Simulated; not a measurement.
SiC

The calculation's input:

```
crystal:
  lattice:
    - [1.5415877827, 0.8900361213, 5.3212273245]
    - [-1.5415877827, 0.8900361213, 5.3212273245]
    - [0.0, -1.7800722426, 5.3212273245]
  atoms:
    - { symbol: C, position: [0.449191069, 0.449191069, 0.449191069] }
    - { symbol: Si, position: [0.9254740595, 0.9254740595, 0.9254740595] }
    - { symbol: Si, position: [0.0745259405, 0.0745259405, 0.0745259405] }
    - { symbol: C, position: [0.550808931, 0.550808931, 0.550808931] }
kpoints:
  mp_grid: { grid: [4, 4, 4] }
hamiltonian:
  xc: hse06
scf:
  occupations: { method: fixed }
  n_extra_bands: 5
output:
  forces: true
  stress: true
  eigenvalues: true
  write_density: true
  write_potential: true
  elf: true
  volumetric_format: npy
```

Run with:

```sh
dft run input.yaml --threads 4 --pin off --max-ram 3686MiB --backend cpu --events-out ev --progress --plain --runs-dir out
```

Below, planes, directions and counts refer to the conventional cell (a = 3.08 Å, b = 3.08 Å, c = 15.96 Å, α = 90.00°, β = 90.00°, γ = 120.00°).

Space group R-3m; started from the ordered alloy on diamond lattice prototype, which need not be the ambient phase.

Level of theory: DFT, HSE06, plane waves, PAW.

Core electrons are frozen (PAW), and the valence fields are smoothed inside the atomic spheres.

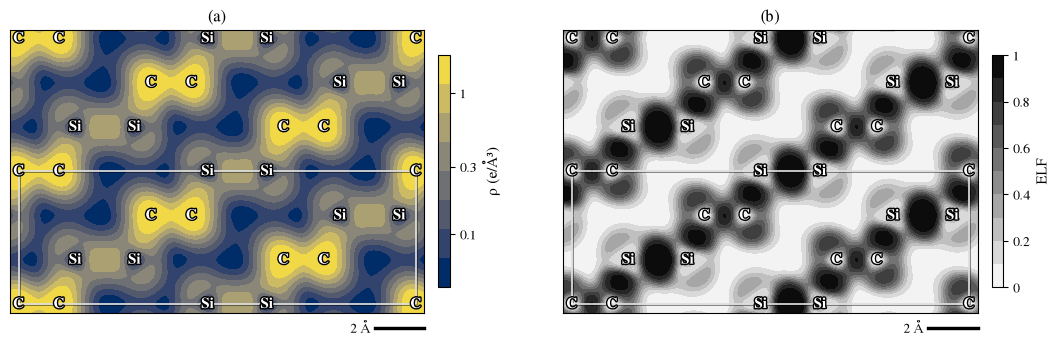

Figure 1. (a) valence pseudo-density; (b) ELF on the (110) plane of the conventional cell.

What do the fields say about this system?

The plane passes through C and Si nuclei. C–C (1.62 Å): ρ is about 1.3 e/Å³ halfway; the ELF peaks at about 0.90 between the atoms: a covalent bond. Si–C (1.90 Å): ρ is about 0.91 e/Å³ halfway; the ELF peaks at about 0.95 between the atoms; a shared electron pair. Si–Si (2.38 Å): the density is about 0.62 e/Å³ at the midpoint; the ELF peaks at about 1 between the atoms; localised, covalent bonding. Between the atoms the lowest density in this plane is 0.05 e/Å³.

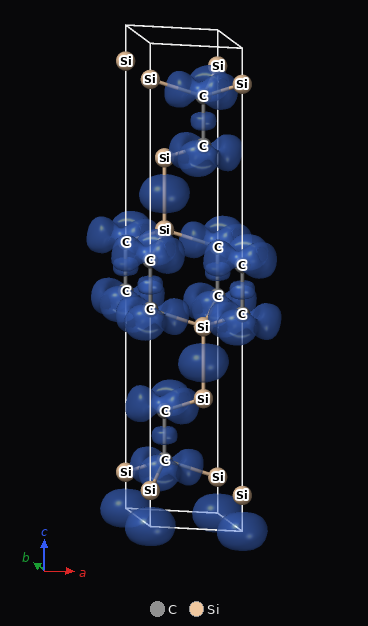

Figure 2. Isosurface of the ELF at 0.75 (blue), seen slightly off an axis. Only the valence region is drawn (cores and ρ < 0.01 e/Å³ removed). Sticks mark near contacts.

Where are the electrons localised?

The surface consists of three regions between bonded C–C atoms (shared pairs), three regions between bonded Si–Si atoms (shared pairs) and six regions on C in which the atom's valence shell and bonds are merged, counted in one cell of 12 atoms. Any copies at cell faces, edges or corners count once.

Metal or insulator at this level of theory?

It is gapped, with a Kohn–Sham gap of 1.3 eV on the k-point mesh, an upper bound to the gap of this method.

Run time: the HSE06 single point behind this (4 atoms in its input) took 9.4 s on 4 threads of Arm Neoverse N1, with a peak memory of 0.63 GiB. The host was shared with other jobs. The program was a development build.
